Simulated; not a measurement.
# How the conductance of ZrC/BP/Sc changes with thickness

Aim: the conductance of ZrC/BP/Sc junctions as the barrier thickens. The lower electrode is ZrC rock salt(111), the upper one Sc hcp(0001); the barrier is BP zinc blende(111) (whole bilayers). In the first transport cell, after relaxation, the nearest pair of electrode and barrier is Zr–P at 2.74 Å, along the normal, at the lower face and Sc–B at 2.42 Å, along the normal, at the upper one. All share a net of side 3.33 Å, which strains the lower electrode by +0.0 %, the upper one by +0.3 % and the barrier by +3.5 %, against typed lattice constants near PBE's. The first steps treat the bulk electrodes alone.

Calculated with an electronic-structure code; PBE DFT, plane waves, PAW files, in the first sound run; inputs show where later runs differ.

**1. Set-up**

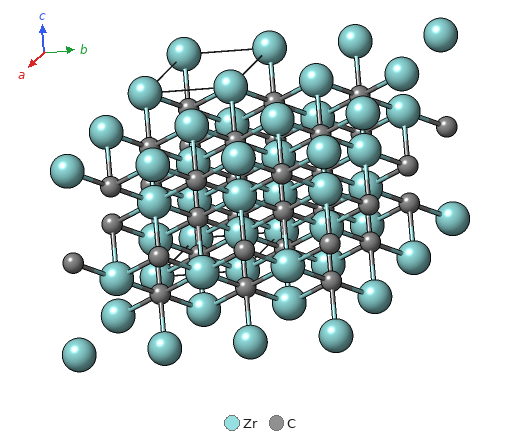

Start, viewed from a free direction; zirconium light teal, carbon grey. 3×3×1 cells are drawn. Bonds to atoms that aren't drawn are left out. Some periodic images of atoms are drawn too.

**2. Layer spacing of the electrode, 6 atoms, electrode ZrC rock salt(111)**

The electrode is held to the junction's net and relaxed along the normal; its spacing is used for the ideal lead layers.

Contents of input.yaml:

```yaml
crystal:
  lattice:
    - [3.33, 0.0, 0.0]
    - [-1.665, 2.8838645946, 0.0]
    - [0.0, 0.0, 8.1587702258]
  atoms:
    - { symbol: Zr, position: [0.0, 0.0, 0.0] }
    - { symbol: C, position: [0.3333333333, 0.6666666667, 0.1666666667] }
    - { symbol: Zr, position: [0.6666666667, 0.3333333333, 0.3333333333] }
    - { symbol: C, position: [0.0, 0.0, 0.5] }
    - { symbol: Zr, position: [0.3333333333, 0.6666666667, 0.6666666667] }
    - { symbol: C, position: [0.6666666667, 0.3333333333, 0.8333333333] }
kpoints:
  mp_grid: { grid: [12, 12, 4] }
scf:
  occupations: { method: fermi_dirac, width: 0.1 }
  max_iter: 150
hamiltonian:
  xc: pbe
relax:
  f_tol: 0.01
  max_steps: 40
  cell: { fix: [a, b, angles] }
```

Command:

```
dft run input.yaml --threads 4 --pin off --max-ram 10240MiB --backend cpu --events-out ev --progress --plain --runs-dir out
```

Numbers of over 12 decimals in the logs are rounded to 6 here.

The log of the run:

```text
Engine: dft, aarch64-unknown-linux-gnu
Pseudopotentials: kind: paw
Pseudopotential: Zr, paw, valence charge 12, recommended cutoff 420 eV (normal), Zr.paw
Pseudopotential: C, paw, valence charge 4, recommended cutoff 420 eV (normal), C.paw
Functional definition: PBE
  parameter kappa = 0.804
  parameter beta = 0.066725
  exchange = pbe_x(kappa = kappa, mu = beta*pi^2/3)
  correlation = pbe_c(beta = beta)
Crystal: 6 atoms, lattice volume = 78.351 Å³
Basis set: ecut = 420 eV, 1563 PW (Γ), exchange–correlation on 48×48×120 points (8 copies of the dense FFT grid, shifted against one another)
Bands: 30, of which v1, the nominal top of the filled ones, is band 24 counted from 1 (23 counted from 0)
Symmetry: 36 space group operations
Space group: R-3m (ITA 166), of the structure as read, at distance tolerance 4.3e-5 Å
k-points: 69 of 576
Non-local potential: Zr, projectors of the file, l = 0: 3, l = 1: 2, l = 2: 2, l = 3: 2
Non-local potential: C, projectors of the file, l = 0: 2, l = 1: 2, l = 2: 1
PAW form: soft (Blöchl's): semilocal exchange-correlation on the pseudo side does not see the compensation charge
PAW one-centre angular grid: Zr, 590 points (default); XC on 64 Gauss nodes
PAW one-centre angular grid: C, 110 points (default); XC on 64 Gauss nodes
Initial density: superposition of atomic densities (neutral atoms: chi_scale 0, normalization atom), corrected by the library's trained network
Initial wavefunctions: pseudopotential atomic-orbital guess
Functional: x = pbe(κ = 0.804, μ = 0.219515), c = pbe(β = 0.066725)
SCF iter   1: F=—  HF=-13309.503495 eV  |F-HF|=—  |Δ(HF+E_count)|=         —  Δρ=1.38e-3  dr2=1.43e-3  ethr=1.77e-3  ⟨swp⟩=4.2  Hψ=8009  notcnv=0
preconditioner: auto → Kerker (q_TF=auto, 2.514 Å⁻¹)  [metal: Δε(μ)=0.090 eV  Ē_g=16.613 eV  σ=0.100 eV  W_gap=0.22  n_scr=24 (ndim 8)  ℏωp=27.2 eV  f_vac=0.000  D(μ)=0.91/eV (n_scr^D=2)]
SCF iter   2: F=—  HF=-13309.501703 eV  |F-HF|=—  |Δ(HF+E_count)|=   1.79e-3  Δρ=5.48e-4  dr2=8.00e-5  ethr=2.99e-6  ⟨swp⟩=2.0  Hψ=4199  notcnv=0
SCF iter   3: F=—  HF=-13309.501772 eV  |F-HF|=—  |Δ(HF+E_count)|=   6.84e-5  Δρ=2.47e-4  dr2=1.41e-5  ethr=1.67e-7  ⟨swp⟩=2.0  Hψ=2618  notcnv=0
SCF iter   4: F=—  HF=-13309.501787 eV  |F-HF|=—  |Δ(HF+E_count)|=   1.52e-5  Δρ=2.69e-5  dr2=4.22e-7  ethr=2.93e-8  ⟨swp⟩=2.9  Hψ=3640  notcnv=0
iter 5 did not close the SCF: its close was put off for the readings that it lacked (scf_convergence_deferred on its scf_iter line)
SCF iter   5: F=-13309.501787 eV  HF=-13309.501787 eV  |F-HF|=7.99e-9  |Δ(HF+E_count)|=   1.74e-8  Δρ=9.15e-6  dr2=4.35e-8  ethr=8.80e-10  ⟨swp⟩=2.3  Hψ=3171  notcnv=0
SCF iter   6: F=-13309.501787 eV  HF=-13309.501787 eV  |F-HF|=3.09e-10  |Δ(HF+E_count)|=   1.52e-8  Δρ=1.54e-6  dr2=7.87e-10  ethr=9.06e-11  ⟨swp⟩=2.0  Hψ=6627  notcnv=0
SCF 1 converged in 6 iterations: F = -13309.501787 eV  dr2 = 7.87e-10
  greatest PAW one-centre occupation: 0.996 electrons in one spin orbital (limit 2), on the Zr atom at site 4 (counted from 0), in its partial waves of l = 0
relax step   1: F+E_penalty+E_count = -13309.50178707 eV  Δ(F+E_penalty+E_count) = +0.000e0 eV  max|allowed force component| = 3.194e-26 eV/Å  Δτ_max = 0.0000 Å  P = -0.108 GPa  Ω = 78.351 Å³  fix = [a, b, alpha, beta, gamma]  reactions: a -0.087, b -0.087 GPa  (6 SCF iters, dr2 threshold 1.00e-7 eV, accepted)
Crystal: 6 atoms, lattice volume = 78.276 Å³
Initial density: handed on by an earlier stage of this run
Initial wavefunctions: those handed on with the density
iter 1 solved again at ethr=5.61e-8 eV; its pass at ethr=3.10e-3 eV (dr2=2.69e-5 eV) is discarded
SCF iter   1: F=—  HF=-13309.501860 eV  |F-HF|=—  |Δ(HF+E_count)|=         —  Δρ=1.56e-4  dr2=2.28e-5  ethr=5.61e-8  ⟨swp⟩=2.0  Hψ=10192  notcnv=0
preconditioner: auto → Kerker (q_TF=auto, 2.515 Å⁻¹)  [metal: Δε(μ)=0.087 eV  Ē_g=16.614 eV  σ=0.100 eV  W_gap=0.21  n_scr=24 (ndim 8)  ℏωp=27.2 eV  f_vac=0.000  D(μ)=0.91/eV (n_scr^D=2)]
SCF iter   2: F=—  HF=-13309.501855 eV  |F-HF|=—  |Δ(HF+E_count)|=   5.83e-6  Δρ=4.54e-5  dr2=1.24e-6  ethr=4.75e-8  ⟨swp⟩=2.0  Hψ=2893  notcnv=0
SCF iter   3: F=—  HF=-13309.501854 eV  |F-HF|=—  |Δ(HF+E_count)|=   1.74e-7  Δρ=2.03e-5  dr2=2.27e-7  ethr=2.59e-9  ⟨swp⟩=2.3  Hψ=2686  notcnv=0
SCF iter   4: F=-13309.501854 eV  HF=-13309.501854 eV  |F-HF|=1.95e-10  |Δ(HF+E_count)|=   2.16e-8  Δρ=2.59e-6  dr2=4.74e-9  ethr=1.18e-10  ⟨swp⟩=4.0  Hψ=7281  notcnv=0
SCF 2 converged in 4 iterations: F = -13309.501854 eV  dr2 = 4.74e-9
relax step   2: F+E_penalty+E_count = -13309.50185440 eV  Δ(F+E_penalty+E_count) = -6.733e-5 eV  max|allowed force component| = 4.506e-27 eV/Å  Δτ_max = 0.0000 Å  P = +0.105 GPa  Ω = 78.276 Å³  energy of the carried Pulay correction = +9.224e-5 eV  fix = [a, b, alpha, beta, gamma]  (4 SCF iters, dr2 threshold 5.69e-8 eV, rejected (line search))
Crystal: 6 atoms, lattice volume = 78.323 Å³
iter 1 solved again at ethr=2.14e-8 eV; its pass at ethr=3.10e-3 eV (dr2=1.03e-5 eV) is discarded
SCF iter   1: F=—  HF=-13309.501836 eV  |F-HF|=—  |Δ(HF+E_count)|=         —  Δρ=9.75e-5  dr2=8.85e-6  ethr=2.14e-8  ⟨swp⟩=2.0  Hψ=10205  notcnv=0
preconditioner: auto → Kerker (q_TF=auto, 2.514 Å⁻¹)  [metal: Δε(μ)=0.086 eV  Ē_g=16.613 eV  σ=0.100 eV  W_gap=0.21  n_scr=24 (ndim 8)  ℏωp=27.2 eV  f_vac=0.000  D(μ)=0.91/eV (n_scr^D=2)]
SCF iter   2: F=—  HF=-13309.501834 eV  |F-HF|=—  |Δ(HF+E_count)|=   1.93e-6  Δρ=2.82e-5  dr2=4.59e-7  ethr=1.84e-8  ⟨swp⟩=2.0  Hψ=2893  notcnv=0
SCF iter   3: F=—  HF=-13309.501834 eV  |F-HF|=—  |Δ(HF+E_count)|=   6.19e-8  Δρ=1.24e-5  dr2=8.10e-8  ethr=9.57e-10  ⟨swp⟩=2.3  Hψ=2674  notcnv=0
SCF iter   4: F=—  HF=-13309.501834 eV  |F-HF|=—  |Δ(HF+E_count)|=   8.34e-9  Δρ=1.52e-6  dr2=1.63e-9  ethr=1.69e-10  ⟨swp⟩=2.9  Hψ=3757  notcnv=0
SCF iter   5: F=-13309.501834 eV  HF=-13309.501834 eV  |F-HF|=9.09e-12  |Δ(HF+E_count)|=  1.98e-10  Δρ=2.98e-7  dr2=4.88e-11  ethr=1.00e-12  ⟨swp⟩=3.1  Hψ=8516  notcnv=0
SCF 3 converged in 5 iterations: F = -13309.501834 eV  dr2 = 4.88e-11
relax step   3: F+E_penalty+E_count = -13309.50183405 eV  Δ(F+E_penalty+E_count) = -4.697e-5 eV  max|allowed force component| = 6.377e-29 eV/Å  Δτ_max = 0.0000 Å  P = -0.030 GPa  Ω = 78.323 Å³  energy of the carried Pulay correction = +3.402e-5 eV  fix = [a, b, alpha, beta, gamma]  reactions: a -0.044, b -0.044 GPa  (5 SCF iters, accepted)
Initial wavefunctions: pseudopotential atomic-orbital guess (no wavefunctions were taken with the density)
iter 1 solved again at ethr=3.94e-8 eV; its pass at ethr=3.10e-3 eV (dr2=1.89e-5 eV) is discarded
SCF iter   1: F=—  HF=-13309.501774 eV  |F-HF|=—  |Δ(HF+E_count)|=         —  Δρ=2.17e-6  dr2=5.10e-10  ethr=3.94e-8  ⟨swp⟩=3.3  Hψ=13596  notcnv=0
eigensolver tolerance schedule: the retry pair's looser diagonalisation over-reported the residual by 37057.29 of it (diagonalisation noise at 0.89 of the residual, at the tolerance the schedule requests for it); recorded, not acted on — ethr = c·dr2/N_el stays at c = 1.0e-1
SCF iter   2: F=—  HF=-13309.501774 eV  |F-HF|=—  |Δ(HF+E_count)|=   2.75e-7  Δρ=1.20e-6  dr2=1.47e-10  ethr=1.06e-12  ⟨swp⟩=3.4  Hψ=4509  notcnv=0
SCF iter   3: F=-13309.501774 eV  HF=-13309.501774 eV  |F-HF|=0.00e0  |Δ(HF+E_count)|=  5.44e-10  Δρ=1.17e-7  dr2=2.49e-12  ethr=1.00e-12  ⟨swp⟩=4.0  Hψ=6513  notcnv=0
SCF 4 converged in 3 iterations: F = -13309.501774 eV  dr2 = 2.49e-12
relax step   4: F+E_penalty+E_count = -13309.50177358 eV  Δ(F+E_penalty+E_count) = +6.046e-5 eV  max|allowed force component| = 4.061e-27 eV/Å  Δτ_max = 0.0000 Å  P = -0.030 GPa  Ω = 78.323 Å³  fix = [a, b, alpha, beta, gamma]  reactions: a -0.045, b -0.045 GPa  stress off target by 1.43e-3 GPa on what of the cell is left free  SCF on the basis re-selected at this cell (its energy is not comparable with the rows above)  (3 SCF iters)
basis re-selected at this cell: Δ(F+E_penalty+E_count) = +6.046e-5 eV, ΔP = -0.001 GPa vs the last step (what re-selecting the basis moved, of the pressure what is left beyond the Pulay correction that the steps carried, after the strain that the cell walked since its last selection, with what the two solves' SCF thresholds leave and, on support functions, any second-order correction that the steps lacked; it is no m [...]
SCF converged after 3 iterations
Free energy (F): -13309.501774 eV
Harris-Foulkes:  -13309.501774 eV  (|F-HF|=0.00e0)
Internal energy: -13309.470842 eV  (E = F + TS)
E sigma→0 (E₀):  -13309.486308 eV
Entropy (-TS):   -0.030932 eV (-5.155 meV/atom)
Fermi energy:    14.786617 eV
--- Per-component energies (eV) ---
  E_band       = -150.969470
  E_kinetic    = 1266.574692
  E_local      = -1792.846401  (includes V_loc(G=0)·N_el)
  E_nonlocal   = 313.140960
  E_hartree    = 538.134614
  E_xc         = -633.987875
  E_vxc        = -757.912926  (∫ρ·V_xc dr)
  E_paw        = -9155.955961  (= ΣΔE_a)
  E_vpaw       = -256.195138  (= ΣTr[D̂ρ^β])
  E_aug_tail   = 0.000102  (compensation charges beyond the density's cutoff)
  E_ewald      = -3844.530972
  E_smearing   = -0.030932  (= −TS)
  E_closure    = -0.000000  (closes the sum)
  Σ components = -13309.501774   (vs F -13309.501774, Δ=0.00e0)
--- Forces (eV/Å), atoms counted from 1 ---
  atom   1  Zr     0.00000000     0.00000000     0.00000000
  atom   2  C      0.00000000    -0.00000000     0.00000000
  atom   3  Zr    -0.00000000     0.00000000     0.00000000
  atom   4  C      0.00000000     0.00000000     0.00000000
  atom   5  Zr     0.00000000     0.00000000     0.00000000
  atom   6  C     -0.00000000    -0.00000000     0.00000000
  max |Σ_I F_I| component: 1.75e-27 eV/Å
--- Stress (GPa, compression-positive) ---
       -0.044866      -0.000000      -0.000000
       -0.000000      -0.044866      -0.000000
       -0.000000      -0.000000      -0.001428
  P = ⅓ Tr σ = -0.0304 GPa (-0.304 kbar)
--- Relaxed structure (3 steps of the walk, 2 accepted, 1 SCFs on fresh bases) ---
  F+E_penalty+E_count = -13309.50177358 eV   max|allowed force component| = 4.061e-27 eV/Å   (the final SCF, on the basis selected at the relaxed cell)
  cell:  # Å, volume = 78.3234 Å³
    - [3.330000, 0, 0]
    - [-1.665000, 2.883865, 0]
    - [0, 0, 8.155906]
  atoms:
    - { symbol: Zr, position: [0, 0, 0] }
    - { symbol: C, position: [0.333333, 0.666667, 0.166667] }
    - { symbol: Zr, position: [0.666667, 0.333333, 0.333333] }
    - { symbol: C, position: [0, 0, 0.5] }
    - { symbol: Zr, position: [0.333333, 0.666667, 0.666667] }
    - { symbol: C, position: [0.666667, 0.333333, 0.833333] }
```

It took 8.5 s on 4 threads of Arm Neoverse V1, shared host; peak memory 0.48 GiB; 28 s of CPU time.

Little changed from the start: no atom moved by 0.005 Å and no cell edge by 0.1 %.

This step gave:

```yaml
free_energy: -13309.5018 eV
fermi_energy: 14.79 eV
pressure: -0.03039 GPa
```

**3. Layer spacing of the electrode, 2 atoms, electrode Sc hcp(0001)**

System of this step: Sc. Symmetry: P6_3/mmc, No. 194, hexagonal system. The conventional cell has a = 3.330 Å, b = 3.330 Å, c = 5.149 Å, α = 90.00°, β = 90.00°, γ = 120.00°. Nearest to Sc lie 12 Sc at 3.21 to 3.33 Å.

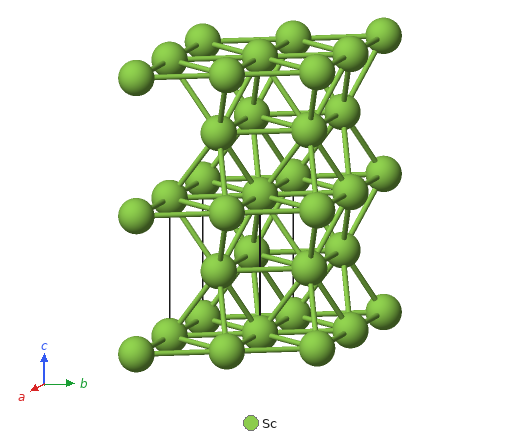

The cell of this step (scandium green). 2×2×2 cells are drawn. Some periodic images of atoms are drawn too.

The electrode is held to the junction's net and relaxed along the normal; its spacing is used for the ideal lead layers.

input.yaml, the sections that differ from step 2:

```yaml
crystal:
  lattice:
    - [3.33, 0.0, 0.0]
    - [-1.665, 2.8838645946, 0.0]
    - [0.0, 0.0, 5.1491204819]
  atoms:
    - { symbol: Sc, position: [0.0, 0.0, 0.0] }
    - { symbol: Sc, position: [0.3333333333, 0.6666666667, 0.5] }
kpoints:
  mp_grid: { grid: [12, 12, 6] }
# scf, hamiltonian, relax: as in step 2
```

The log of the run:

```text
[...]
Crystal: 2 atoms, lattice volume = 49.448 Å³
Basis set: ecut = 420 eV, 965 PW (Γ), exchange–correlation on 48×48×72 points (8 copies of the dense FFT grid, shifted against one another)
Bands: 15, of which v1, the nominal top of the filled ones, is band 11 counted from 1 (10 counted from 0)
Symmetry: 24 space group operations
[...]
k-points: 76 of 864
[...]
SCF iter   1: F=—  HF=-4271.683364 eV  |F-HF|=—  |Δ(HF+E_count)|=         —  Δρ=1.86e-3  dr2=1.58e-3  ethr=1.77e-3  ⟨swp⟩=3.1  Hψ=4647  notcnv=0
[...]
SCF iter   6: F=-4271.682647 eV  HF=-4271.682647 eV  |F-HF|=6.37e-12  |Δ(HF+E_count)|=   5.46e-9  Δρ=8.66e-7  dr2=2.50e-10  ethr=2.50e-11  ⟨swp⟩=1.0  Hψ=3499  notcnv=0
SCF 1 converged in 6 iterations: F = -4271.682647 eV  dr2 = 2.50e-10
[...]
relax step   1: F+E_penalty+E_count = -4271.68264711 eV  Δ(F+E_penalty+E_count) = +0.000e0 eV  max|allowed force component| = 7.864e-17 eV/Å  Δτ_max = 0.0000 Å  P = -0.025 GPa  Ω = 49.448 Å³  fix = [a, b, alpha, beta, gamma]  reactions: a -0.287, b -0.287 GPa  (6 SCF iters, dr2 threshold 1.00e-7 eV, accepted)
Crystal: 2 atoms, lattice volume = 49.688 Å³
Basis set: ecut = 420 eV, 977 PW (Γ), exchange–correlation on 48×48×72 points (8 copies of the dense FFT grid, shifted against one another)
[...]
SCF iter   6: F=-4271.683001 eV  HF=-4271.683001 eV  |F-HF|=9.09e-13  |Δ(HF+E_count)|=  1.82e-12  Δρ=2.34e-8  dr2=1.19e-13  ethr=1.00e-12  ⟨swp⟩=1.0  Hψ=2584  notcnv=0
SCF 2 converged in 6 iterations: F = -4271.683001 eV  dr2 = 1.19e-13
relax step   2: F+E_penalty+E_count = -4271.68300107 eV  Δ(F+E_penalty+E_count) = -3.540e-4 eV  max|allowed force component| = 6.014e-17 eV/Å  Δτ_max = 0.0000 Å  P = -0.274 GPa  Ω = 49.688 Å³  energy of the carried Pulay correction = -3.462e-5 eV  fix = [a, b, alpha, beta, gamma]  reactions: a -0.421, b -0.421 GPa  (6 SCF iters, dr2 threshold 2.00e-7 eV, accepted)
[...]
SCF iter   7: F=-4271.683038 eV  HF=-4271.683038 eV  |F-HF|=1.82e-12  |Δ(HF+E_count)|=    0.00e0  Δρ=1.88e-10  dr2=1.22e-17  ethr=1.00e-12  ⟨swp⟩=1.3  Hψ=2608  notcnv=0
SCF 3 converged in 7 iterations: F = -4271.683038 eV  dr2 = 1.22e-17
relax step   3: F+E_penalty+E_count = -4271.68303798 eV  Δ(F+E_penalty+E_count) = -3.690e-5 eV  max|allowed force component| = 7.401e-17 eV/Å  Δτ_max = 0.0000 Å  P = -0.274 GPa  Ω = 49.688 Å³  fix = [a, b, alpha, beta, gamma]  reactions: a -0.421, b -0.421 GPa  stress off target by 2.15e-2 GPa on what of the cell is left free  SCF on the basis re-selected at this cell (its energy is not comparable with the rows above)  (7 SCF iters)
basis re-selected at this cell: Δ(F+E_penalty+E_count) = -3.690e-5 eV, ΔP = -0.000 GPa vs the last step (what re-selecting the basis moved, of the pressure what is left beyond the Pulay correction that the steps carried, after the strain that the cell walked since its last selection, with what the two solves' SCF thresholds leave and, on support functions, any second-order correction that the steps lacked; it is no m [...]
SCF converged after 7 iterations
Free energy (F): -4271.683038 eV
[...]
Internal energy: -4271.557945 eV  (E = F + TS)
E sigma→0 (E₀):  -4271.620492 eV
Entropy (-TS):   -0.125093 eV (-62.546 meV/atom)
Fermi energy:    9.163564 eV
[...]
--- Stress (GPa, compression-positive) ---
       -0.421368       0.000000       0.000000
       -0.000000      -0.421368       0.000000
        0.000000       0.000000       0.021489
  P = ⅓ Tr σ = -0.2737 GPa (-2.737 kbar)
--- Relaxed structure (2 steps of the walk, 2 accepted, 1 SCFs on fresh bases) ---
[...]
cell:  # Å, volume = 49.6877 Å³
    - [3.330000, 0, 0.0]
    - [-1.665000, 2.883865, 0.0]
    - [0.0, 0.0, 5.174036]
  atoms:
    - { symbol: Sc, position: [9.251858539620032e-18, -5.0885221963063393e-17, 0] }
    - { symbol: Sc, position: [0.333333, 0.666667, 0.5] }
```

Elapsed: 2.4 s, on 4 threads; peak memory 0.38 GiB; 8.4 s of CPU time.

Relaxation path:

| step | energy less that of the first step (eV) | largest force component (eV/Å) | pressure (GPa) | volume (Å³) |
| --- | --- | --- | --- | --- |
| 1 | 0.0000 | 0.0000 | -0.02 | 49.45 |
| 2 | -0.0004 | 0.0000 | -0.27 | 49.69 |
| 3* | -0.0004 | 0.0000 | -0.27 | 49.69 |

Relaxation steps marked * repeat the geometry before them on a plane-wave basis chosen anew for their cell, so energy and pressure can jump there.

Forces are held to the 24 operations that the run works with; a distortion that breaks them can't arise in this run.

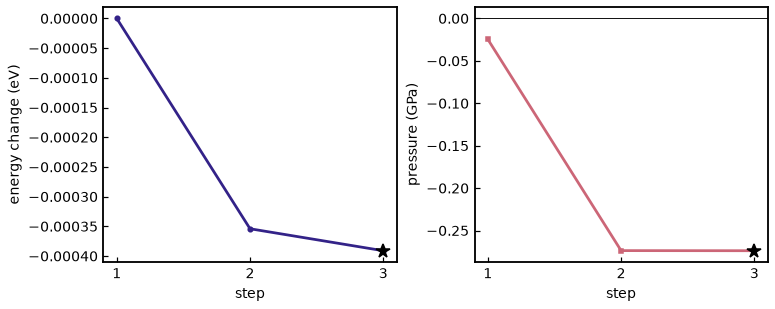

Energy and pressure along the relaxation. Stars mark steps on a basis chosen anew.

```csv
"conventional cell, symmetrised",before,after,change
a (Å),3.330,3.330,-0.0 %
b (Å),3.330,3.330,-0.0 %
c (Å),5.149,5.174,+0.5 %
volume (Å³/atom),24.72,24.84,+0.5 %
```

The relaxed structure:

```xyz
2
Lattice="3.3300 0.0000 0.0000 -1.6650 2.8839 0.0000 0.0000 0.0000 5.1740" Properties=species:S:1:pos:R:3 pbc="T T T"
Sc    0.0000    0.0000    0.0000
Sc    0.0000    1.9226    2.5870
```

This step gave:

| Item | Value |
| --- | --- |
| free energy | -4271.6830 eV |
| Fermi energy | 9.164 eV |
| pressure | -0.2737 GPa |

[end of part 1 of 6]

[Logs are printed without paths, hosts, clocks, repeated set-up lines and the standing remarks that a program may print on its own settings, such as how far it seeks lower states.]

[Hosts, paths, dates, database ids (printed as entryN), source tags and the programs' standing remarks are cut or masked in the printed files.]
